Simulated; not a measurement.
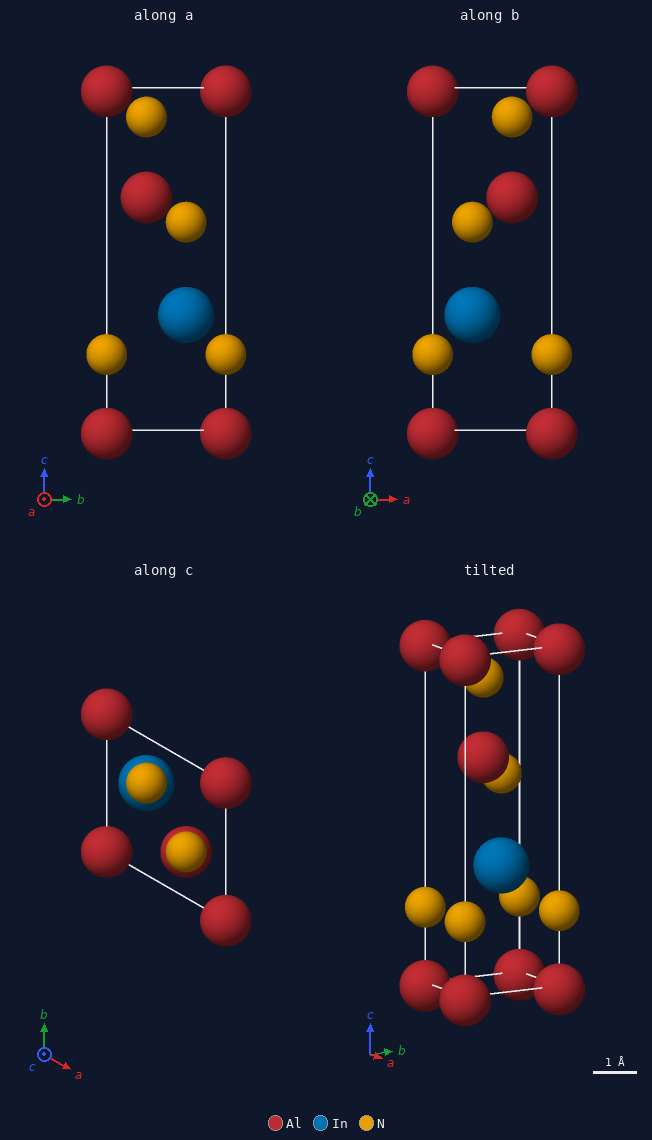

Spheres-only drawing of the structure, looking along the a axis, along the b axis, along the c axis and slightly off an axis. The conventional unit cell is drawn as a box.

Lattice parameters: a = 3.227 Å, b = 3.227 Å, c = 8.024 Å, α = 90.00°, β = 90.00°, γ = 120.00°. Put a along x and b in the xy plane.

Q: Convert the drawing into a POSCAR file, with free fractional coordinates to two decimals.

A:
```
Al In N
1.0
     3.227    0.000    0.000
    -1.613    2.794    0.000
     0.000    0.000    8.024
Al In N
2 1 3
Direct
  0.00 0.00 0.99
  0.6667 0.3333 0.68
  0.3333 0.6667 0.34
  0.6667 0.3333 0.91
  0.3333 0.6667 0.61
  0.00 0.00 0.22
```

Source of the structure: a structure type filled with these elements by a generator (whether the compound takes this form wasn't checked). Earlier steps of the study, as a rule a relaxation of our own, may have changed the cell and positions, so they can lie some per cent off the listed ones. The program was used for an electronic-structure calculation on it.

At this level of theory the run's own cell isn't at rest (compressed, at 4 GPa), so its distances can differ from those at equilibrium, the more so the softer the solid.

Time and hardware: the PBE band structure behind this (6 atoms in its input) needed 5.3 s (wall time) on 4 threads of Arm Neoverse V1, with a peak memory of 0.41 GiB. Command: `dft run input.yaml --threads 4 --pin off --max-ram 6451MiB --backend cpu --events-out ev --progress --plain --runs-dir out`. The host was shared with other jobs. The program was a development build.
